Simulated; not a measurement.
**ZnSnN2: geometry relaxation (part 1 of 2)**

ZnSnN2 (P-4m2, 4 atoms in the cell), computed with DFT, PBEsol, plane waves, PAW, no spin polarisation.

The structure was built on a prototype by a generator; it need not be a known phase. The geometry comes from this level: PBE. Figures and captions count atoms from 1; the log counts them from 0 in places.

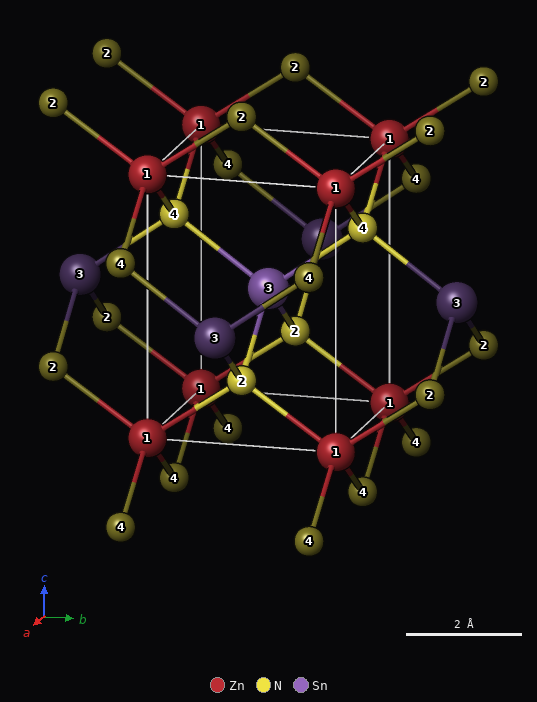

Fig. 1: The starting structure (ball-and-stick view of the cell of the calculation, seen slightly off an axis; neighbours outside the cell are drawn fainter; atoms are numbered from 1 in the order of the input).

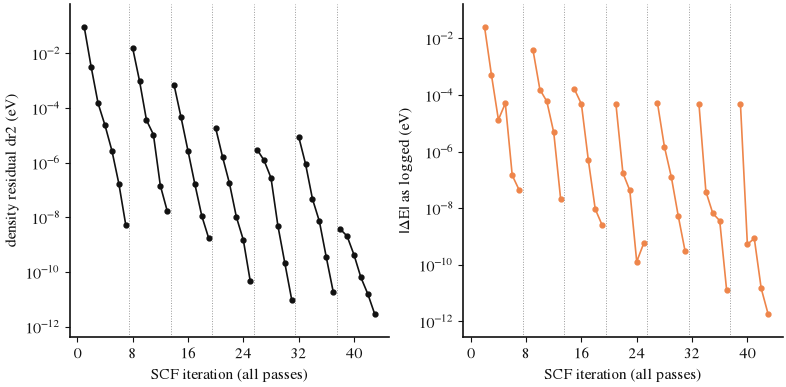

Fig. 2: Convergence of the self-consistent field: density residual dr2 and size of the energy change against the SCF iteration. The dotted lines part the SCF passes of the relaxation: geometry steps, rejected trials and re-solves on a re-selected basis. The 7 passes take 6 to 7 iterations each, 43 in all.

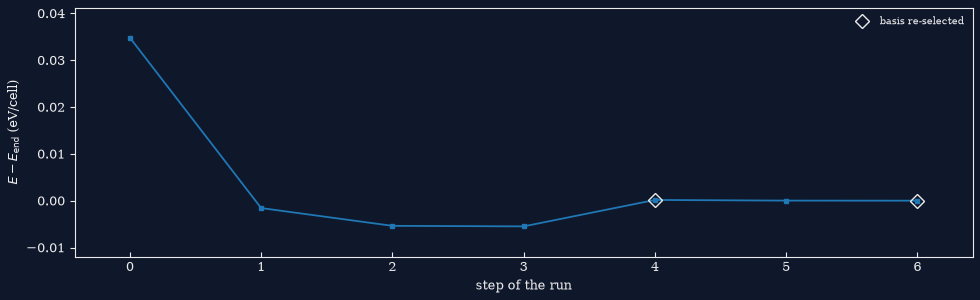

Fig. 3: Progress of the relaxation, step by step (the first geometry is step 0 here and step 1 in the log).

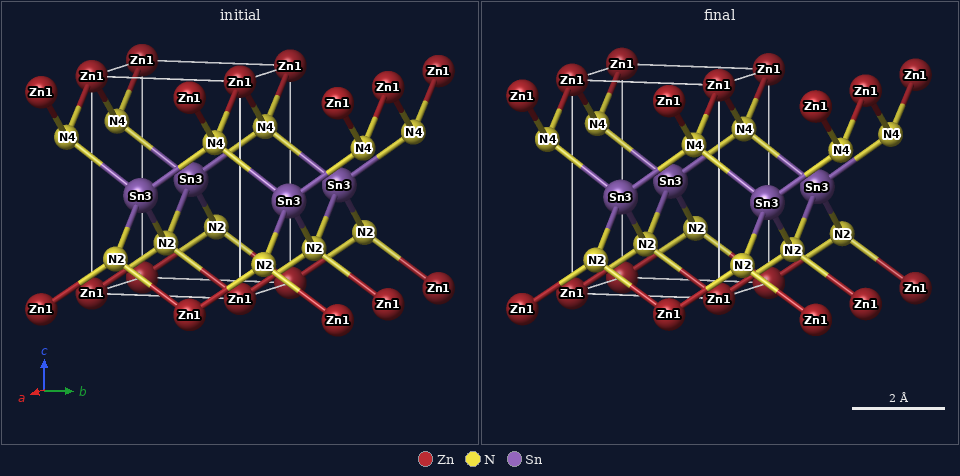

Fig. 4: Before (left) and after (right) the relaxation, at one scale (ball-and-stick view of the cell of the calculation, repeated 2 × 2 × 1, seen slightly off an axis). The energy falls by 34.8 meV per cell of the calculation in 4 geometry steps. Largest force component: 0.017 eV/Å at the start, 0.0004 eV/Å at the end. The pressure goes from −5.19 to 0.00 GPa. 1 further SCF at an unchanged geometry re-selected the plane-wave basis for the new cell. The largest moves relative to the cell, 0.009 Å, are those of N2 and N4. Sn and Zn stay in place. Cell: a = b 3.414 → 3.379 Å (−1.0 %), c 4.764 → 4.681 Å (−1.7 %). Volume −3.7 %. Distances before and after: Zn1–N2 2.066 → 2.035 Å, N2–Sn3 2.097 → 2.076 Å. The space group stays P-4m2 (No. 115). The energy change given includes the shifts at the re-selections in mid-walk, which come without any move. A last SCF at the same geometry on a re-selected plane-wave basis shifts the energy by next to nothing (0.0 meV per cell of the calculation). (Atoms are counted from 1 in the order of the input.)

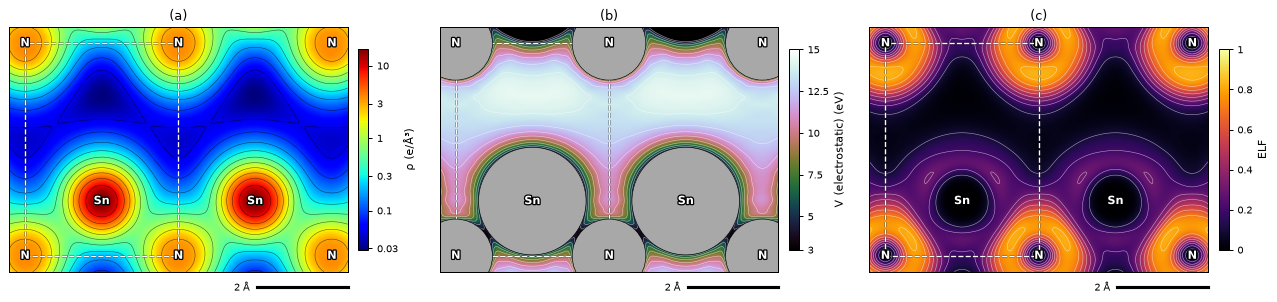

Fig. 5: (a) valence charge density (pseudo); (b) electrostatic potential energy of an electron; (c) electron localisation function on the (010) plane of the conventional cell. Grey discs, where drawn, cover atomic cores. The plane passes through N and Sn nuclei. Sn–N (2.08 Å): ρ at the midpoint is about 0.73 e/Å³; the ELF is about 0.35 at the midpoint. Away from the nuclei the density in this plane falls to 0.03 e/Å³ at its lowest. Outside the cores the potential energy rises away from the atoms and is highest about 1.7 Å from the nearest atoms; outside the discs it spans about 11 eV, and its zero is arbitrary. In a PAW calculation such maps are meaningful between the atoms, not at the nuclei.

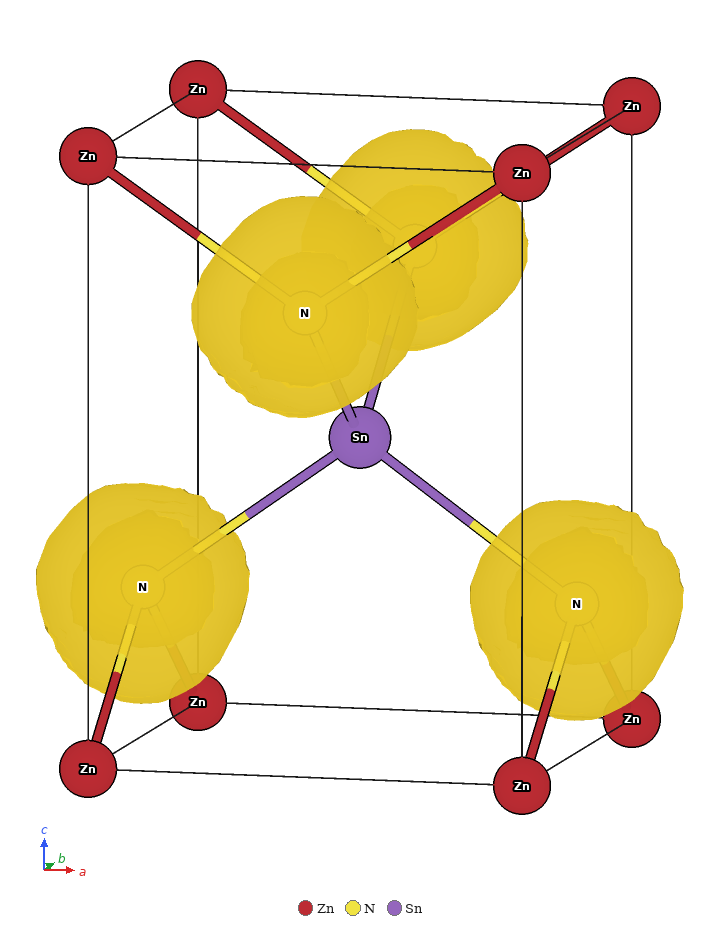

Fig. 6: Isosurface of the electron localisation function at 0.75 (yellow), seen slightly off an axis. Core shells and regions of very low density are left out. Sticks mark near contacts. The outline is the cell set on symmetry axes. Along the contacts the grid gives the following. Zn–N (2.03 Å): the ELF is about 0.35 at the midpoint. Sn–N (2.08 Å): the ELF is about 0.35 at the midpoint.

The input and output of the run follow.

Input file
```yaml
crystal:
  lattice:
    - [3.4136646627, 0.0, 0.0]
    - [0.0, 3.4136646627, 0.0]
    - [0.0, 0.0, 4.7642197789]
  atoms:
    - { symbol: Zn, position: [0.0, 0.0, 0.0] }
    - { symbol: "N", position: [0.0, 0.5, 0.2443005681] }
    - { symbol: Sn, position: [0.5, 0.5, 0.5] }
    - { symbol: "N", position: [0.5, 0.0, 0.7556994319] }
kpoints:
  mp_grid: { grid: [6, 6, 6] }
hamiltonian:
  xc: pbesol
scf:
  occupations: { method: fermi_dirac, width: 0.02 }
relax:
  f_tol: 0.005
  cell: {}
output:
  write_density: true
  write_potential: true
  elf: true
  volumetric_format: npy
```

Command:
```bash
dft run input.yaml --threads 2 --pin off --max-ram 2211MiB --backend cpu --events-out ev --progress --plain --runs-dir out
```

What the program printed
```
Engine: dft, aarch64-unknown-linux-gnu
Pseudopotentials: kind: paw
Pseudopotential: Zn, paw, valence charge 12, recommended cutoff 420 eV (normal), Zn.paw
Pseudopotential: N, paw, valence charge 5, recommended cutoff 420 eV (normal), N.paw
Pseudopotential: Sn, paw, valence charge 14, recommended cutoff 420 eV (normal), Sn.paw
Functional definition: PBEsol
  exchange = pbesol_x
  correlation = pbesol_c
Crystal: 4 atoms, lattice volume = 55.518 Å³
Basis set: ecut = 420 eV, 1067 PW (Γ), exchange–correlation on 48×48×64 points (8 copies of the dense FFT grid, shifted against one another)
Bands: 22, of which v1, the nominal top of the filled ones, is band 18 counted from 1 (17 counted from 0)
Symmetry: 8 space group operations
Space group: P-4m2 (ITA 115), of the structure as read, at distance tolerance 3.8e-5 Å
k-points: 40 of 216 (time reversal used)
Non-local potential: Zn, projectors of the file, l = 0: 2, l = 1: 2, l = 2: 3, l = 3: 1
Non-local potential: N, projectors of the file, l = 0: 2, l = 1: 2, l = 2: 1
Non-local potential: Sn, projectors of the file, l = 0: 2, l = 1: 2, l = 2: 2, l = 3: 2
PAW form: soft (Blöchl's): semilocal exchange-correlation on the pseudo side does not see the compensation charge
PAW frozen core: Zn, regenerated for the run's functional, and the local potential with it (the file was generated under x = pbe(κ = 0.804, μ = 0.2195149727645171), c = pbe(β = 0.06672455060314922))
PAW frozen core: N, regenerated for the run's functional, and the local potential with it (the file was generated under x = pbe(κ = 0.804, μ = 0.2195149727645171), c = pbe(β = 0.06672455060314922))
PAW frozen core: Sn, regenerated for the run's functional, and the local potential with it (the file was generated under x = pbe(κ = 0.804, μ = 0.2195149727645171), c = pbe(β = 0.06672455060314922))
PAW one-centre angular grid: Zn, 590 points (default); XC on 64 Gauss nodes
PAW one-centre angular grid: N, 110 points (default); XC on 64 Gauss nodes
PAW one-centre angular grid: Sn, 590 points (default); XC on 64 Gauss nodes
Initial density: superposition of atomic densities (neutral atoms: chi_scale 0, normalization atom), corrected by the library's trained network
Initial wavefunctions: pseudopotential atomic-orbital guess
Functional: x = pbesol(κ = 0.804, μ = 0.12345679012345678), c = pbesol(β = 0.046)
SCF iter   1: F=—  HF=-9987.786423 eV  |F-HF|=—  |Δ(HF+E_count)|=         —  Δρ=1.26e-2  dr2=9.24e-2  ethr=1.77e-3  ⟨swp⟩=6.0  Hψ=4397  notcnv=0
preconditioner: auto → none  [insulator: Δε(μ)=1.005 eV  Ē_g=14.953 eV  σ=0.020 eV  W_gap=0.60  n_scr=14 (ndim 8)  ℏωp=29.9 eV  f_vac=0.005  D(μ)=0.30/eV (n_scr^D=0)  ε∞_Penn≈5.0]
SCF iter   2: F=—  HF=-9987.761194 eV  |F-HF|=—  |Δ(HF+E_count)|=   2.52e-2  Δρ=2.40e-3  dr2=3.22e-3  ethr=2.57e-4  ⟨swp⟩=2.4  Hψ=1573  notcnv=0
SCF iter   3: F=—  HF=-9987.760692 eV  |F-HF|=—  |Δ(HF+E_count)|=   5.02e-4  Δρ=7.45e-4  dr2=1.50e-4  ethr=8.93e-6  ⟨swp⟩=2.2  Hψ=1589  notcnv=0
SCF iter   4: F=—  HF=-9987.760679 eV  |F-HF|=—  |Δ(HF+E_count)|=   1.34e-5  Δρ=2.99e-4  dr2=2.35e-5  ethr=4.17e-7  ⟨swp⟩=2.0  Hψ=1307  notcnv=0
SCF iter   5: F=—  HF=-9987.760730 eV  |F-HF|=—  |Δ(HF+E_count)|=   5.10e-5  Δρ=1.03e-4  dr2=2.77e-6  ethr=6.52e-8  ⟨swp⟩=2.0  Hψ=1298  notcnv=0
SCF iter   6: F=—  HF=-9987.760730 eV  |F-HF|=—  |Δ(HF+E_count)|=   1.45e-7  Δρ=2.25e-5  dr2=1.74e-7  ethr=7.70e-9  ⟨swp⟩=2.0  Hψ=1395  notcnv=0
SCF iter   7: F=-9987.760730 eV  HF=-9987.760730 eV  |F-HF|=4.58e-9  |Δ(HF+E_count)|=   4.41e-8  Δρ=4.39e-6  dr2=5.36e-9  ethr=2.78e-10  ⟨swp⟩=8.7  Hψ=6105  notcnv=0
SCF 1 converged in 7 iterations: F = -9987.760730 eV  dr2 = 5.36e-9
  greatest PAW one-centre occupation: 0.993 electrons in one spin orbital (limit 2), on the Sn atom at site 2 (counted from 0), in its partial waves of l = 2
relax step   1: F+E_penalty+E_count = -9987.76073000 eV  Δ(F+E_penalty+E_count) = +0.000e0 eV  max|allowed force component| = 1.697e-2 eV/Å  Δτ_max = 0.0000 Å  P = -5.186 GPa  Ω = 55.518 Å³  (7 SCF iters, dr2 threshold 1.00e-7 eV, accepted)
Crystal: 4 atoms, lattice volume = 53.904 Å³
Basis set: ecut = 420 eV, 1055 PW (Γ), exchange–correlation on 48×48×64 points (8 copies of the dense FFT grid, shifted against one another)
Initial density: handed on by an earlier stage of this run
Initial wavefunctions: those handed on with the density
iter 1 solved again at ethr=4.32e-5 eV; its pass at ethr=3.10e-3 eV (dr2=1.56e-2 eV) is discarded
SCF iter   1: F=—  HF=-9987.801109 eV  |F-HF|=—  |Δ(HF+E_count)|=         —  Δρ=4.94e-3  dr2=1.59e-2  ethr=4.32e-5  ⟨swp⟩=2.0  Hψ=5113  notcnv=0
preconditioner: auto → none  [insulator: Δε(μ)=1.134 eV  Ē_g=15.162 eV  σ=0.020 eV  W_gap=0.68  n_scr=14 (ndim 8)  ℏωp=30.3 eV  f_vac=0.001  D(μ)=0.34/eV (n_scr^D=0)  ε∞_Penn≈5.0]
SCF iter   2: F=—  HF=-9987.797208 eV  |F-HF|=—  |Δ(HF+E_count)|=   3.90e-3  Δρ=1.16e-3  dr2=9.69e-4  ethr=4.32e-5  ⟨swp⟩=2.0  Hψ=1271  notcnv=0
SCF iter   3: F=—  HF=-9987.797051 eV  |F-HF|=—  |Δ(HF+E_count)|=   1.56e-4  Δρ=3.56e-4  dr2=3.60e-5  ethr=2.69e-6  ⟨swp⟩=2.2  Hψ=1333  notcnv=0
SCF iter   4: F=—  HF=-9987.797111 eV  |F-HF|=—  |Δ(HF+E_count)|=   5.97e-5  Δρ=1.60e-4  dr2=1.08e-5  ethr=1.00e-7  ⟨swp⟩=2.0  Hψ=1314  notcnv=0
iter 5 did not close the SCF: its close was put off for the readings that it lacked (scf_convergence_deferred on its scf_iter line)
SCF iter   5: F=-9987.797106 eV  HF=-9987.797106 eV  |F-HF|=6.45e-8  |Δ(HF+E_count)|=   4.79e-6  Δρ=2.01e-5  dr2=1.47e-7  ethr=3.01e-8  ⟨swp⟩=2.0  Hψ=1310  notcnv=0
SCF iter   6: F=-9987.797106 eV  HF=-9987.797106 eV  |F-HF|=6.43e-9  |Δ(HF+E_count)|=   2.11e-8  Δρ=4.95e-6  dr2=1.71e-8  ethr=4.09e-10  ⟨swp⟩=6.9  Hψ=5955  notcnv=0
SCF 2 converged in 6 iterations: F = -9987.797106 eV  dr2 = 1.71e-8
relax step   2: F+E_penalty+E_count = -9987.79710631 eV  Δ(F+E_penalty+E_count) = -3.638e-2 eV  max|allowed force component| = 1.282e-1 eV/Å  Δτ_max = 0.0005 Å  P = -0.977 GPa  Ω = 53.904 Å³  energy of the carried Pulay correction = +4.800e-3 eV  (6 SCF iters, dr2 threshold 4.00e-7 eV, accepted)
Crystal: 4 atoms, lattice volume = 53.478 Å³
iter 1 solved again at ethr=1.64e-6 eV; its pass at ethr=3.10e-3 eV (dr2=5.91e-4 eV) is discarded
SCF iter   1: F=—  HF=-9987.801015 eV  |F-HF|=—  |Δ(HF+E_count)|=         —  Δρ=1.03e-3  dr2=6.83e-4  ethr=1.64e-6  ⟨swp⟩=2.0  Hψ=5033  notcnv=0
preconditioner: auto → none  [insulator: Δε(μ)=1.139 eV  Ē_g=15.201 eV  σ=0.020 eV  W_gap=0.69  n_scr=14 (ndim 8)  ℏωp=30.5 eV  f_vac=0.002  D(μ)=0.34/eV (n_scr^D=0)  ε∞_Penn≈5.0]
SCF iter   2: F=—  HF=-9987.800856 eV  |F-HF|=—  |Δ(HF+E_count)|=   1.59e-4  Δρ=3.47e-4  dr2=4.56e-5  ethr=1.64e-6  ⟨swp⟩=2.0  Hψ=1174  notcnv=0
SCF iter   3: F=—  HF=-9987.800904 eV  |F-HF|=—  |Δ(HF+E_count)|=   4.82e-5  Δρ=1.07e-4  dr2=2.74e-6  ethr=1.27e-7  ⟨swp⟩=2.5  Hψ=1290  notcnv=0
iter 4 did not close the SCF: its close was put off for the readings that it lacked (scf_convergence_deferred on its scf_iter line)
SCF iter   4: F=-9987.800904 eV  HF=-9987.800904 eV  |F-HF|=1.05e-7  |Δ(HF+E_count)|=   5.08e-7  Δρ=1.87e-5  dr2=1.63e-7  ethr=7.62e-9  ⟨swp⟩=2.0  Hψ=1310  notcnv=0
iter 5 did not close the SCF: its close was put off for the readings that it lacked (scf_convergence_deferred on its scf_iter line)
SCF iter   5: F=-9987.800904 eV  HF=-9987.800904 eV  |F-HF|=1.63e-8  |Δ(HF+E_count)|=   9.34e-9  Δρ=5.91e-6  dr2=1.12e-8  ethr=4.54e-10  ⟨swp⟩=2.0  Hψ=1333  notcnv=0
SCF iter   6: F=-9987.800904 eV  HF=-9987.800904 eV  |F-HF|=5.57e-10  |Δ(HF+E_count)|=   2.52e-9  Δρ=2.33e-6  dr2=1.72e-9  ethr=3.11e-11  ⟨swp⟩=6.0  Hψ=5541  notcnv=0
SCF 3 converged in 6 iterations: F = -9987.800904 eV  dr2 = 1.72e-9
relax step   3: F+E_penalty+E_count = -9987.80090446 eV  Δ(F+E_penalty+E_count) = -3.798e-3 eV  max|allowed force component| = 2.734e-2 eV/Å  Δτ_max = 0.0079 Å  P = +0.072 GPa  Ω = 53.478 Å³  energy of the carried Pulay correction = +6.089e-3 eV  (6 SCF iters, dr2 threshold 4.00e-7 eV, accepted)
iter 1 solved again at ethr=5.26e-8 eV; its pass at ethr=3.10e-3 eV (dr2=1.89e-5 eV) is discarded
SCF iter   1: F=—  HF=-9987.800974 eV  |F-HF|=—  |Δ(HF+E_count)|=         —  Δρ=2.13e-4  dr2=1.88e-5  ethr=5.26e-8  ⟨swp⟩=3.1  Hψ=5213  notcnv=0
preconditioner: auto → none  [insulator: Δε(μ)=1.136 eV  Ē_g=15.198 eV  σ=0.020 eV  W_gap=0.67  n_scr=14 (ndim 8)  ℏωp=30.5 eV  f_vac=0.002  D(μ)=0.33/eV (n_scr^D=0)  ε∞_Penn≈5.0]
SCF iter   2: F=—  HF=-9987.801020 eV  |F-HF|=—  |Δ(HF+E_count)|=   4.62e-5  Δρ=8.03e-5  dr2=1.63e-6  ethr=5.21e-8  ⟨swp⟩=2.0  Hψ=1297  notcnv=0
SCF iter   3: F=—  HF=-9987.801020 eV  |F-HF|=—  |Δ(HF+E_count)|=   1.77e-7  Δρ=2.70e-5  dr2=1.75e-7  ethr=4.53e-9  ⟨swp⟩=2.1  Hψ=1242  notcnv=0
iter 4 did not close the SCF: its close was put off for the readings that it lacked (scf_convergence_deferred on its scf_iter line)
SCF iter   4: F=-9987.801020 eV  HF=-9987.801020 eV  |F-HF|=7.76e-9  |Δ(HF+E_count)|=   4.25e-8  Δρ=5.81e-6  dr2=1.03e-8  ethr=4.86e-10  ⟨swp⟩=2.5  Hψ=1365  notcnv=0
iter 5 did not close the SCF: its close was put off for the readings that it lacked (scf_convergence_deferred on its scf_iter line)
SCF iter   5: F=-9987.801020 eV  HF=-9987.801020 eV  |F-HF|=2.11e-9  |Δ(HF+E_count)|=  1.29e-10  Δρ=2.29e-6  dr2=1.50e-9  ethr=2.87e-11  ⟨swp⟩=2.0  Hψ=1312  notcnv=0
SCF iter   6: F=-9987.801020 eV  HF=-9987.801020 eV  |F-HF|=1.82e-11  |Δ(HF+E_count)|=  5.66e-10  Δρ=4.46e-7  dr2=4.70e-11  ethr=4.16e-12  ⟨swp⟩=5.1  Hψ=4993  notcnv=0
SCF 4 converged in 6 iterations: F = -9987.801020 eV  dr2 = 4.70e-11
relax step   4: F+E_penalty+E_count = -9987.80102027 eV  Δ(F+E_penalty+E_count) = -1.158e-4 eV  max|allowed force component| = 2.645e-3 eV/Å  Δτ_max = 0.0018 Å  P = +0.025 GPa  Ω = 53.478 Å³  energy of the carried Pulay correction = +6.091e-3 eV  (6 SCF iters, dr2 threshold 4.67e-8 eV, accepted)
Initial wavefunctions: pseudopotential atomic-orbital guess (no wavefunctions were taken with the density)
iter 1 solved again at ethr=2.81e-7 eV; its pass at ethr=3.10e-3 eV (dr2=1.01e-4 eV) is discarded
```

Time and hardware: the PBEsol relaxation behind this (4 atoms in its input) needed 22 s (wall time) on 2 threads of Arm Neoverse V1. The host was shared, and the program was a development build.
